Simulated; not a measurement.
# Dielectric response of Ga2O3 (0001) films, part 4 of 7

How well do thin corundum Ga2O3 (0001) films screen a perpendicular field?

Plane-wave DFT, PBE, built-in PAW.

So far. Step 9 (Response with the atoms relaxed, 15 atoms, units 3): The induced dipole is that of a conductor 7.39 Å thick. Step 10 (Relaxation, 20 atoms, units 4): The gap is 2.73 eV, with the valence edge 6.63 eV and the conduction edge 3.90 eV under the upper vacuum level.

**11. The relaxed film, single point, 20 atoms, units 4**

The next thickness, treated alike, so that differences show the interior and the faces cancel.

Input file input.yaml:

```yaml
crystal:
  lattice:
    - [4.9799999995, 0.0, 0.0]
    - [-2.4899999998, 4.3128065104, 0.0]
    - [0.0, 0.0, 26.3713666667]
  atoms:
    - { symbol: Ga, position: [0.6666666667, 0.3333333333, 0.3646947846] }
    - { symbol: O, position: [0.3010687213, -0.0166906529, 0.3685026313] }
    - { symbol: O, position: [0.0166906529, 0.3177593742, 0.3685026313] }
    - { symbol: O, position: [0.6822406258, 0.6989312787, 0.3685026313] }
    - { symbol: Ga, position: [0.3333333333, 0.6666666667, 0.4033086868] }
    - { symbol: Ga, position: [0.0, 0.0, 0.4176352737] }
    - { symbol: O, position: [0.0229349172, 0.6659107176, 0.4558256135] }
    - { symbol: O, position: [0.3340892824, 0.3570241995, 0.4558256135] }
    - { symbol: O, position: [0.6429758005, 0.9770650828, 0.4558256135] }
    - { symbol: Ga, position: [0.6666666667, 0.3333333333, 0.4905061383] }
    - { symbol: Ga, position: [0.3333333333, 0.6666666667, 0.5094938619] }
    - { symbol: O, position: [0.9770650828, 0.3340892823, 0.5441743865] }
    - { symbol: O, position: [0.6659107177, 0.6429758005, 0.5441743865] }
    - { symbol: O, position: [0.3570241995, 0.0229349172, 0.5441743865] }
    - { symbol: Ga, position: [0.0, 0.0, 0.5823647263] }
    - { symbol: Ga, position: [0.6666666667, 0.3333333333, 0.5966913134] }
    - { symbol: O, position: [0.6989312785, 0.0166906527, 0.6314973686] }
    - { symbol: O, position: [-0.0166906527, 0.6822406258, 0.6314973686] }
    - { symbol: O, position: [0.3177593742, 0.3010687215, 0.6314973686] }
    - { symbol: Ga, position: [0.3333333333, 0.6666666667, 0.6353052153] }
kpoints:
  mp_grid: { grid: [6, 6, 1] }
hamiltonian:
  xc: pbe
scf:
  occupations: { method: fixed }
  convergence: { dr2_threshold: 1.0e-09 }
efield:
  axis: 3
  dipole_correction: true
  ramp_position: 0.97
  ramp_width: 0.06
output:
  eigenvalues: true
  write_potential: true
  write_density: true
  volumetric_format: npy
  elf: true
```

The run is started by

```
$ dft run input.yaml --threads 16 --pin off --max-ram 32768MiB --backend cpu --events-out ev --progress --plain --runs-dir out
```

Numbers of over 12 decimals in the logs are rounded to 6 here.

Output:

```text
[...]
Crystal: 20 atoms, lattice volume = 566.398 Å³
Basis set: ecut = 420 eV, 11051 PW (Γ)
Bands: 108, of which v1, the nominal top of the filled ones, is band 88 counted from 1 (87 counted from 0)
Symmetry: 3 space group operations
k-points: 8 of 36 (time reversal used)
[...]
k-point 1: bands = [... 84 lower, -1.4664, -1.3969, -1.3663, -1.3257, 2.1064, 2.7616, 3.9665, 4.9489, ... 16 higher]
  k-point 2: bands = [... 84 lower, -1.6256, -1.5630, -1.4905, -1.4003, 3.2032, 3.4016, 4.3163, 5.1359, ... 16 higher]
  k-point 7: bands = [... 84 lower, -1.6527, -1.5727, -1.3822, -1.3822, 3.6999, 3.6999, 5.0303, 5.0303, ... 16 higher]
[key lines of the parts left out:]
SCF converged after 9 iterations
Free energy (F): -37076.818826 eV
Fermi energy:    -1.270264 eV
Dipole field:    D = -0.000000 V/Å  (p = -0.000000 e·Å, saw-weighted, corrected)
Work function:   Φ+ = 6.6345 eV   Φ− = 6.6344 eV
```

Wall time 6.7 s (16 threads of Arm Neoverse V1, shared host); peak memory 2.3 GiB.

The gap is 2.73 eV, with the valence edge 6.63 eV and the conduction edge 3.90 eV under the upper vacuum level.

**12. Atoms held, 20 atoms, units 4, field 0.05 V/Å**

Changes to input.yaml since step 11:

```diff
@@ -32,3 +32,3 @@
   occupations: { method: fixed }
-  convergence: { dr2_threshold: 1.0e-09 }
+  convergence: { dr2_threshold: 1.0e-10 }
 efield:
@@ -38,4 +38,4 @@
   ramp_width: 0.06
+  amplitude: 0.05
 output:
-  eigenvalues: true
   write_potential: true
@@ -43,2 +43 @@
   volumetric_format: npy
-  elf: true
```

Output:

```text
[...]
Crystal: 20 atoms, lattice volume = 566.398 Å³
Basis set: ecut = 420 eV, 11051 PW (Γ)
Bands: 108, of which v1, the nominal top of the filled ones, is band 88 counted from 1 (87 counted from 0)
Symmetry: 3 space group operations
k-points: 8 of 36 (time reversal used)
[...]
k-point 0: bands = [... 84 lower, -1.3368, -1.3368, -1.2742, -1.2742, 1.4617, 2.3844, 3.7513, 4.7686, ... 16 higher]
  k-point 1: bands = [... 84 lower, -1.4694, -1.3970, -1.3750, -1.3121, 2.1039, 2.7628, 3.9656, 4.9416, ... 16 higher]
  k-point 2: bands = [... 84 lower, -1.6245, -1.5656, -1.4890, -1.3971, 3.1918, 3.4116, 4.3161, 5.1347, ... 16 higher]
  k-point 7: bands = [... 84 lower, -1.6475, -1.5720, -1.3905, -1.3710, 3.6466, 3.7526, 5.0185, 5.0413, ... 16 higher]
[key lines of the parts left out:]
SCF converged after 14 iterations
Free energy (F): -37076.819914 eV
Fermi energy:    -1.266523 eV
Dipole field:    D = 0.013901 V/Å  (p = 0.043511 e·Å, saw-weighted, corrected)
```

Elapsed: 8.1 s, on 16 threads; peak memory 2.3 GiB; 2.1 min of CPU time.

The dipole is 0.0435 e·Å, and the gap on the mesh 2.728 eV.

**13. Single point, 20 atoms, units 4, field -0.05 V/Å**

Changes to input.yaml since step 12:

```diff
@@ -38,3 +38,3 @@
   ramp_width: 0.06
-  amplitude: 0.05
+  amplitude: -0.05
 output:
```

Output:

```text
[...]
Crystal: 20 atoms, lattice volume = 566.398 Å³
Basis set: ecut = 420 eV, 11051 PW (Γ)
Bands: 108, of which v1, the nominal top of the filled ones, is band 88 counted from 1 (87 counted from 0)
Symmetry: 3 space group operations
k-points: 8 of 36 (time reversal used)
[...]
k-point 0: bands = [... 84 lower, -1.3368, -1.3368, -1.2742, -1.2742, 1.4617, 2.3844, 3.7513, 4.7686, ... 16 higher]
  k-point 1: bands = [... 84 lower, -1.4694, -1.3970, -1.3750, -1.3121, 2.1039, 2.7628, 3.9656, 4.9416, ... 16 higher]
  k-point 2: bands = [... 84 lower, -1.6245, -1.5656, -1.4890, -1.3971, 3.1918, 3.4116, 4.3161, 5.1347, ... 16 higher]
  k-point 7: bands = [... 84 lower, -1.6475, -1.5720, -1.3905, -1.3710, 3.6466, 3.7526, 5.0185, 5.0413, ... 16 higher]
[key lines of the parts left out:]
SCF converged after 14 iterations
Free energy (F): -37076.819914 eV
Fermi energy:    -1.266523 eV
Dipole field:    D = -0.013901 V/Å  (p = -0.043511 e·Å, saw-weighted, corrected)
```

It took 8.1 s on 16 threads; peak memory 2.3 GiB; 2.1 min of CPU time.

The dipole is -0.0435 e·Å, and the gap on the mesh 2.728 eV.

**14. Response with the atoms held, 20 atoms, units 4**

This step: plane-wave DFT, PBE, built-in PAW; response to a field along the normal, atoms held.

Local field over the applied field, running mean. From the potentials at -0.05 and 0.05 V/Å; running mean over 2.238 Å, taken twice. Local field over applied field against z:

```csv
z (Å),local field over applied field
6,0.993
8,0.761
10,0.271
12,0.214
14,0.217
16,0.234
18,0.660
20,0.983
```

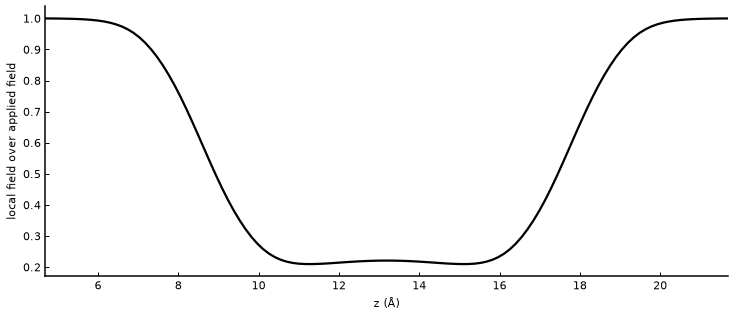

Local field over applied field, plotted against z.

The induced dipole is that of a conductor 7.33 Å thick.

**15. Relaxation, 25 atoms, units 5**

This step: plane-wave DFT, PBE, built-in PAW.

System of this step: Ga2O3 (0001), 5 units. The cell holds 25 atoms: 10 Ga and 15 O. Cell: a = 4.980 Å, b = 4.980 Å, c = 28.610 Å, α = 90.0°, β = 90.0°, γ = 120.0°. It derives from Ga2O3 (corundum Ga2O3). Vacuum lies along c.

The next thickness, treated alike, so that differences show the interior and the faces cancel.

Input file input.yaml:

```yaml
crystal:
  lattice:
    - [4.98, 0.0, 0.0]
    - [-2.49, 4.31280651, 0.0]
    - [0.0, 0.0, 28.6097]
  atoms:
    - { symbol: Ga, position: [0.66666667, 0.33333333, 0.3145786219] }
    - { symbol: O, position: [0.305, 0.0, 0.3435262632] }
    - { symbol: O, position: [0.0, 0.305, 0.3435262632] }
    - { symbol: O, position: [0.695, 0.695, 0.3435262632] }
    - { symbol: Ga, position: [0.33333333, 0.66666667, 0.3724739045] }
    - { symbol: Ga, position: [0.0, 0.0, 0.3928154903] }
    - { symbol: O, position: [0.02833333, 0.66666667, 0.4217631316] }
    - { symbol: O, position: [0.33333333, 0.36166667, 0.4217631316] }
    - { symbol: O, position: [0.63833333, 0.97166667, 0.4217631316] }
    - { symbol: Ga, position: [0.66666667, 0.33333333, 0.4507107729] }
    - { symbol: Ga, position: [0.33333333, 0.66666667, 0.4710523587] }
    - { symbol: O, position: [0.97166667, 0.33333333, 0.5] }
    - { symbol: O, position: [0.66666667, 0.63833333, 0.5] }
    - { symbol: O, position: [0.36166667, 0.02833333, 0.5] }
    - { symbol: Ga, position: [0.0, 0.0, 0.5289476413] }
    - { symbol: Ga, position: [0.66666667, 0.33333333, 0.5492892271] }
    - { symbol: O, position: [0.695, 0.0, 0.5782368684] }
    - { symbol: O, position: [0.0, 0.695, 0.5782368684] }
    - { symbol: O, position: [0.305, 0.305, 0.5782368684] }
    - { symbol: Ga, position: [0.33333333, 0.66666667, 0.6071845097] }
    - { symbol: Ga, position: [0.0, 0.0, 0.6275260955] }
    - { symbol: O, position: [0.63833333, 0.66666667, 0.6564737368] }
    - { symbol: O, position: [0.33333333, 0.97166667, 0.6564737368] }
    - { symbol: O, position: [0.02833333, 0.36166667, 0.6564737368] }
    - { symbol: Ga, position: [0.66666667, 0.33333333, 0.6854213781] }
kpoints:
  mp_grid: { grid: [6, 6, 1] }
hamiltonian:
  xc: pbe
scf:
  occupations: { method: fixed }
  convergence: { dr2_threshold: 1.0e-09 }
efield:
  axis: 3
  dipole_correction: true
  ramp_position: 0.97
  ramp_width: 0.06
relax:
  f_tol: 0.003
  max_steps: 100
output:
  write_potential: true
  write_density: true
  volumetric_format: npy
```

Output:

```text
[...]
Crystal: 25 atoms, lattice volume = 614.473 Å³
Basis set: ecut = 420 eV, 11993 PW (Γ), exchange–correlation on 72×72×384 points (8 copies of the dense FFT grid, shifted against one another)
Bands: 135, of which v1, the nominal top of the filled ones, is band 110 counted from 1 (109 counted from 0)
Symmetry: 3 space group operations
[...]
- { symbol: O, position: [0.308641, 0.310163, 0.580723] }
    - { symbol: Ga, position: [0.333333, 0.666667, 0.616410] }
[...]
- { symbol: O, position: [0.652041, 0.683664, 0.661329] }
    - { symbol: O, position: [0.316336, 0.968377, 0.661329] }
    - { symbol: O, position: [0.031623, 0.347959, 0.661329] }
    - { symbol: Ga, position: [0.666667, 0.333333, 0.665321] }
[key lines of the parts left out:]
SCF converged after 7 iterations
Free energy (F): -46346.692183 eV
Fermi energy:    -0.426824 eV
Dipole field:    D = 0.000000 V/Å  (p = 0.000000 e·Å, saw-weighted, corrected)
Work function:   Φ+ = 6.6073 eV   Φ− = 6.6073 eV
```

Wall time 55 s (16 threads); peak memory 3.1 GiB.

The steps of the relaxation:

```csv
step,energy less that of the first step (eV),largest force component (eV/Å)
1,0.0000,4.6293
2,-1.8890,2.9080
3,-2.9405,0.9956
4,-3.2147,0.4788
5,-3.2329,0.0944
6,-3.2353,0.0489
7,-3.2354,0.0386
8,-3.2356,0.0027
```

Forces are held to the 3 operations that the run works with; a distortion that breaks them can't arise in this run.

The atoms that moved most (Å):

```csv
atom,dx,dy,dz,length
Ga1,0.000,0.000,0.575,0.575
Ga25,0.000,0.000,-0.575,0.575
Ga20,0.000,0.000,0.264,0.264
Ga6,0.000,0.000,-0.264,0.264
O24,0.051,-0.059,0.139,0.159
O4,-0.076,0.014,-0.139,0.159
O3,0.051,0.059,-0.139,0.159
O2,0.026,-0.073,-0.139,0.159
```

The relaxation took 8 steps and lowered the energy by 3.2 eV; the largest force on the free atoms ends at 0.0027 eV/Å.

The gap is 2.69 eV, with the valence edge 6.61 eV and the conduction edge 3.92 eV under the upper vacuum level.

**16. Single point on the relaxed film, 25 atoms, units 5**

The next thickness, treated alike, so that differences show the interior and the faces cancel.

Input file input.yaml:

```yaml
crystal:
  lattice:
    - [4.9799999995, 0.0, 0.0]
    - [-2.4899999998, 4.3128065104, 0.0]
    - [0.0, 0.0, 28.6097]
  atoms:
    - { symbol: Ga, position: [0.6666666667, 0.3333333333, 0.3346790929] }
    - { symbol: O, position: [0.3017105479, -0.0169970705, 0.3386714884] }
    - { symbol: O, position: [0.0169970705, 0.3187076185, 0.3386714884] }
    - { symbol: O, position: [0.6812923815, 0.6982894521, 0.3386714884] }
    - { symbol: Ga, position: [0.3333333333, 0.6666666667, 0.371315103] }
    - { symbol: Ga, position: [0.0, 0.0, 0.3835901686] }
    - { symbol: O, position: [0.0246920566, 0.6681879224, 0.4192771312] }
    - { symbol: O, position: [0.3318120776, 0.3565041342, 0.4192771312] }
    - { symbol: O, position: [0.6434958658, 0.9753079434, 0.4192771312] }
    - { symbol: Ga, position: [0.6666666667, 0.3333333333, 0.4501381482] }
    - { symbol: Ga, position: [0.3333333333, 0.6666666667, 0.4700757823] }
    - { symbol: O, position: [0.9708936928, 0.3333333319, 0.4999999997] }
    - { symbol: O, position: [0.6666666681, 0.6375603609, 0.4999999997] }
    - { symbol: O, position: [0.3624396391, 0.0291063072, 0.4999999997] }
    - { symbol: Ga, position: [0.0, 0.0, 0.529924218] }
    - { symbol: Ga, position: [0.6666666667, 0.3333333333, 0.5498618524] }
    - { symbol: O, position: [0.6898374666, -0.0015212587, 0.5807228683] }
    - { symbol: O, position: [0.0015212587, 0.6913587253, 0.5807228683] }
    - { symbol: O, position: [0.3086412747, 0.3101625334, 0.5807228683] }
    - { symbol: Ga, position: [0.3333333333, 0.6666666667, 0.616409832] }
    - { symbol: Ga, position: [0.0, 0.0, 0.6286848969] }
    - { symbol: O, position: [0.6520409522, 0.6836637369, 0.6613285116] }
    - { symbol: O, position: [0.3163362631, 0.9683772153, 0.6613285116] }
    - { symbol: O, position: [0.0316227847, 0.3479590478, 0.6613285116] }
    - { symbol: Ga, position: [0.6666666667, 0.3333333333, 0.6653209081] }
kpoints:
  mp_grid: { grid: [6, 6, 1] }
hamiltonian:
  xc: pbe
scf:
  occupations: { method: fixed }
  convergence: { dr2_threshold: 1.0e-09 }
efield:
  axis: 3
  dipole_correction: true
  ramp_position: 0.97
  ramp_width: 0.06
output:
  eigenvalues: true
  write_potential: true
  write_density: true
  volumetric_format: npy
```

Output:

```text
[...]
Crystal: 25 atoms, lattice volume = 614.473 Å³
Basis set: ecut = 420 eV, 11993 PW (Γ)
Bands: 135, of which v1, the nominal top of the filled ones, is band 110 counted from 1 (109 counted from 0)
Symmetry: 3 space group operations
k-points: 8 of 36 (time reversal used)
[...]
k-point 1: bands = [... 106 lower, -0.5861, -0.5515, -0.5042, -0.4641, 2.9291, 3.4153, 4.3709, 5.4022, ... 21 higher]
  k-point 2: bands = [... 106 lower, -0.7882, -0.7048, -0.6048, -0.5436, 4.0372, 4.1539, 4.8995, 5.6879, ... 21 higher]
  k-point 7: bands = [... 106 lower, -0.6358, -0.6358, -0.6157, -0.5213, 4.4968, 4.5040, 5.6898, 5.6898, ... 21 higher]
[key lines of the parts left out:]
SCF converged after 9 iterations
Free energy (F): -46346.692227 eV
Fermi energy:    -0.426735 eV
Dipole field:    D = 0.000000 V/Å  (p = 0.000001 e·Å, saw-weighted, corrected)
Work function:   Φ+ = 6.6071 eV   Φ− = 6.6071 eV
```

The job ended after 10 s (16 threads; peak memory 2.9 GiB).

The gap is 2.69 eV, with the valence edge 6.61 eV and the conduction edge 3.92 eV under the upper vacuum level.

**17. Single point, 25 atoms, units 5, field 0.05 V/Å**

Changes to input.yaml since step 16:

```diff
@@ -37,3 +37,3 @@
   occupations: { method: fixed }
-  convergence: { dr2_threshold: 1.0e-09 }
+  convergence: { dr2_threshold: 1.0e-10 }
 efield:
@@ -43,4 +43,4 @@
   ramp_width: 0.06
+  amplitude: 0.05
 output:
-  eigenvalues: true
   write_potential: true
```

Output:

```text
[...]
Crystal: 25 atoms, lattice volume = 614.473 Å³
Basis set: ecut = 420 eV, 11993 PW (Γ)
Bands: 135, of which v1, the nominal top of the filled ones, is band 110 counted from 1 (109 counted from 0)
Symmetry: 3 space group operations
k-points: 8 of 36 (time reversal used)
[...]
k-point 0: bands = [... 106 lower, -0.4928, -0.4928, -0.4036, -0.4036, 2.2611, 2.9815, 4.0938, 5.2009, ... 21 higher]
  k-point 1: bands = [... 106 lower, -0.5955, -0.5558, -0.5090, -0.4418, 2.9245, 3.4179, 4.3707, 5.3992, ... 21 higher]
  k-point 2: bands = [... 106 lower, -0.7834, -0.7111, -0.6018, -0.5363, 4.0117, 4.1776, 4.8993, 5.6875, ... 21 higher]
  k-point 7: bands = [... 106 lower, -0.6484, -0.6256, -0.6178, -0.5108, 4.4332, 4.5671, 5.6872, 5.6911, ... 21 higher]
[key lines of the parts left out:]
SCF converged after 15 iterations
Free energy (F): -46346.693580 eV
Fermi energy:    -0.403597 eV
Dipole field:    D = 0.015942 V/Å  (p = 0.054135 e·Å, saw-weighted, corrected)
```

The job ended after 13 s (16 threads; peak memory 2.8 GiB; 3.2 min of CPU time).

The dipole is 0.0541 e·Å, and the gap on the mesh 2.665 eV.

**18. Atoms held, 25 atoms, units 5, field -0.05 V/Å**

Changes to input.yaml since step 17:

```diff
@@ -43,3 +43,3 @@
   ramp_width: 0.06
-  amplitude: 0.05
+  amplitude: -0.05
 output:
```

Output:

```text
[...]
Crystal: 25 atoms, lattice volume = 614.473 Å³
Basis set: ecut = 420 eV, 11993 PW (Γ)
Bands: 135, of which v1, the nominal top of the filled ones, is band 110 counted from 1 (109 counted from 0)
Symmetry: 3 space group operations
k-points: 8 of 36 (time reversal used)
[...]
k-point 0: bands = [... 106 lower, -0.4928, -0.4928, -0.4036, -0.4036, 2.2611, 2.9815, 4.0938, 5.2009, ... 21 higher]
  k-point 1: bands = [... 106 lower, -0.5955, -0.5558, -0.5090, -0.4418, 2.9245, 3.4179, 4.3707, 5.3992, ... 21 higher]
  k-point 2: bands = [... 106 lower, -0.7834, -0.7111, -0.6018, -0.5363, 4.0117, 4.1776, 4.8993, 5.6875, ... 21 higher]
  k-point 7: bands = [... 106 lower, -0.6484, -0.6256, -0.6178, -0.5108, 4.4332, 4.5671, 5.6872, 5.6911, ... 21 higher]
[key lines of the parts left out:]
SCF converged after 15 iterations
Free energy (F): -46346.693580 eV
Fermi energy:    -0.403597 eV
Dipole field:    D = -0.015942 V/Å  (p = -0.054135 e·Å, saw-weighted, corrected)
```

The job ended after 12 s (16 threads; peak memory 2.9 GiB).

The dipole is -0.0541 e·Å, and the gap on the mesh 2.665 eV.

**19. Response with the atoms held, 25 atoms, units 5**

This step: plane-wave DFT, PBE, built-in PAW; response to a field along the normal, atoms held.

Local field over the applied field, running mean. From the potentials at -0.05 and 0.05 V/Å; running mean over 2.238 Å, taken twice. Table of local field over applied field by z:

```csv
z (Å),local field over applied field
6,0.992
8,0.751
10,0.266
12,0.215
14,0.225
16,0.220
18,0.219
20,0.579
22,0.970
```

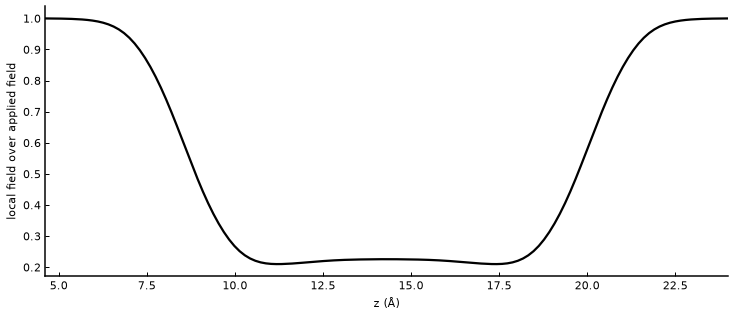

Local field over applied field, plotted against z.

The induced dipole is that of a conductor 9.12 Å thick.

(Continued in part 5 of 7.)

[Logs are printed without paths, hosts, clocks, repeated set-up lines and the standing remarks that a program may print on its own settings, such as how far it seeks lower states.]

[Hosts, paths, dates, database ids (printed as entryN), source tags and the programs' standing remarks are cut or masked in the printed files.]

[Maps of the electrostatic potential energy from the program leave out the sawtooth potential of an applied field or a dipole correction, so their vacuum need not be flat; planar profiles and work functions include it.]
